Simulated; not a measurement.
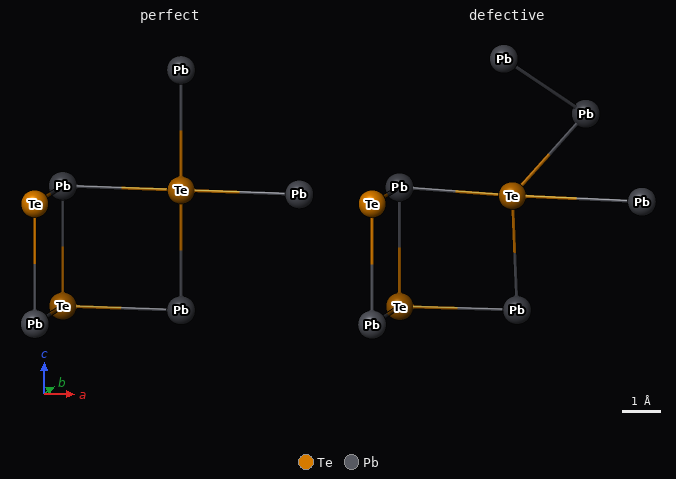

Left: perfect TePb. Right: the same region with a pair of point defects, after relaxing the atoms in a supercell of 64 sites. A ball-and-stick model of the atoms within 4.6 Å of one point, in a slice 4.2 Å thick across the line of sight, seen slightly off an axis.

Computed with DFT, PBEsol, PAW, plane waves. Set-up: plane-wave cutoff 420 eV; k-point mesh 1 × 1 × 1; mesh shifted by (0.25, 0.25, 0.25); collinear spin. Fermi-Dirac smearing of 0.01 eV. A uniform background neutralises the charged cell. The axes drawn are those of the host's conventional cell.

Q: What kind of defect was made?

A: A tellurium atom is replaced by lead and an extra tellurium atom is put between the host's atoms (an interstitial), the two sites 2.8 Å apart.

The charge state of the cell is +1.

Q: How does the lattice respond?

A: In the host the Te atom has 6 Pb at 3.22 Å; the Pb atom ends with 4 Te at 2.99 to 3.24 Å, 4 Pb at 3.05 to 3.25 Å. The Te atom starts at a place that has, in the undisturbed host, about 4 Pb at 2.79 Å, 4 Te at 2.79 Å around it and ends with 6 Pb at 3.04 to 3.53 Å. Of the host's atoms, a lead atom moves furthest from its site, by 0.58 Å. The Pb atom itself moves about 2.81 Å from where it was put, the exact value depending on how a shift of the host is counted. The Te atom itself moves about 2.54 Å from where it was put, the exact value depending on how a shift of the host is counted. The cell's net moment is 0.97 μB.

Limits of the set-up: the cell is charged, on a uniform background, and energies carry no finite-size correction.

Time and hardware: the PBEsol relaxation behind this (65 atoms in its input) needed 68 s of wall time on one NVIDIA GB300 GPU, with 8 threads of Arm Neoverse V2. Command: `dft run in.yaml --threads 8 --pin off --max-ram 118750MiB --runs-dir r --events-out ev --progress --plain --backend cuda --devices 0,`. The machine was shared, so the time is rough. The program was a development build.
